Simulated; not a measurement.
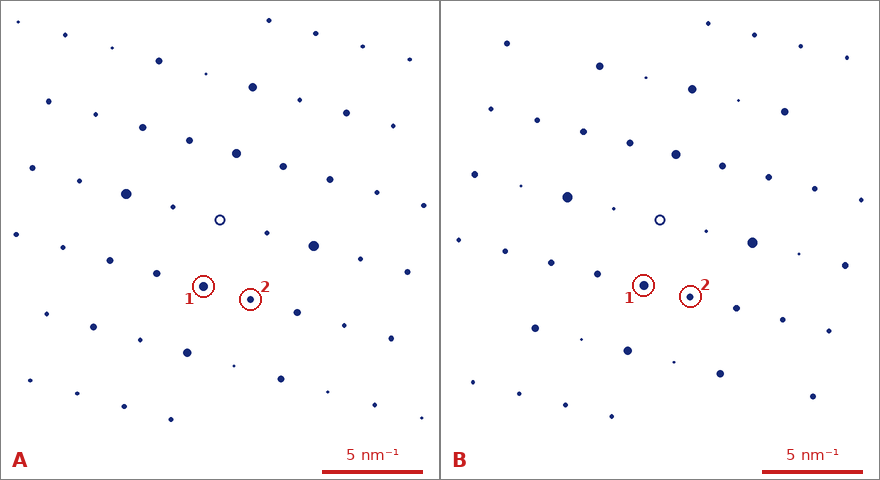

Kinematic electron diffraction patterns (300 kV, B = 0.5 Å², same scale) along [1-10] of the run's own cell, for the start and the end of one relaxation of RbVF3 with DFT, PAW plane waves, r2scan. k mesh 5×4×5. The start is a generated model structure, and the relaxation ends in the nearest stationary point of its symmetry, not necessarily the ground state. Spot 1 is -1 -1 0 and spot 2 is -1 -1 -1 in both.

Start structure:

```
CELL_PARAMETERS angstrom
4.05188 0.00115 -0.05385
0.00115 4.17721 -0.03108
-0.05385 -0.03108 4.09543
ATOMIC_POSITIONS crystal
Rb 0.00994 0.99668 0.97026
F 0.53325 0.48135 0.03331
F 0.01548 0.50423 0.56486
F 0.50138 0.01872 0.51978
V 0.48441 0.47304 0.49988
```

Q: Which pattern belongs to the start structure, and which to the relaxed one?

A: A is the start: its cell gives d(1) = 2.908 Å, d(2) = 2.339 Å and an angle of 34.8°. B is the relaxed structure, with d(1) = 2.954 Å (+1.6 %), d(2) = 2.413 Å (+3.2 %) and 35.3°.

Q: Summarise the relaxation behind the change.

A: The volume changed by +5.3 % to 14.59 Å³ an atom; with the mean shift removed, the atoms moved by up to 0.20 Å relative to the cell; the space group went from P1 (No. 1) to Pm-3m (No. 221); the free energy fell by 120 meV an atom. Relaxed cell: a = 4.179 Å, b = 4.178 Å, c = 4.178 Å, α = 89.99°, β = 89.99°, γ = 90.00°.

Time and hardware: the run behind this (5 atoms in its input) took 3.4 min of wall time on 2 threads of Arm Neoverse V1, with a peak memory of 0.6 GiB. Command: `dft run input.yaml --threads 2 --pin off --max-ram 4096MiB --backend cpu --events-out ev --progress --plain --runs-dir out`. The host was shared with other jobs. The program was a development build.
